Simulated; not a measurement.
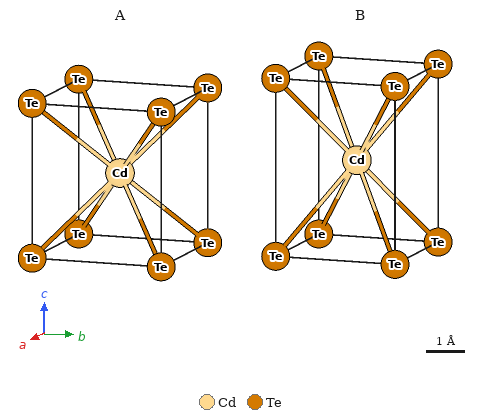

Two geometries of a crystal of CdTe (built on the CuAu (L1_0)_123 type) (coarse preliminary run), drawn at one scale. One is the start of a relaxation, the other its converged end. The picture is a ball-and-stick view of the cell of the calculation, seen slightly off an axis.

The calculation used an electronic-structure code, DFT PBE, scalar-relativistic, plane waves, PAW. (plane-wave cutoff 420 eV; k-point mesh 6 × 6 × 4; occupations gaussian; smearing width 0.1 eV; no spin polarisation; cell and atoms relaxed; force threshold 0.04 eV/Å; at most 70 steps)

Which one is relaxed?

Answer. Structure A is the relaxed one. Case: CuAu (L1_0) type (P4/mmm, No. 123). The energy falls by 85.9 meV per atom in 3 accepted moves (4 points after the start). All forces vanish by symmetry, so only the cell relaxes. The pressure goes from 1.57 to 0.20 GPa. At 1 point the geometry stayed and the basis and grid were re-selected for the new cell (energy shift of 0.3 meV per atom at most each time). The atoms keep their places relative to the cell (all moves are under 0.005 Å). The volume changes by +1.7 %, with a = b 3.341 → 3.612 Å (+8.1 %), c 4.772 → 4.150 Å (−13.0 %). Some distances before and after: Cd–Te 3.358 → 3.291 Å. The space group stays P4/mmm (No. 123).

Timing: the PBE cell relaxation behind this (2 atoms in its input) took 9.5 s of wall time on one thread of Arm Neoverse V2, with a peak memory of 0.33 GiB. The command was `dft run input.yaml --threads 1 --pin off --max-ram 2560MiB --backend cpu --events-out ev --progress --plain --runs-dir out`. The host was shared with other jobs. The program was a development build.
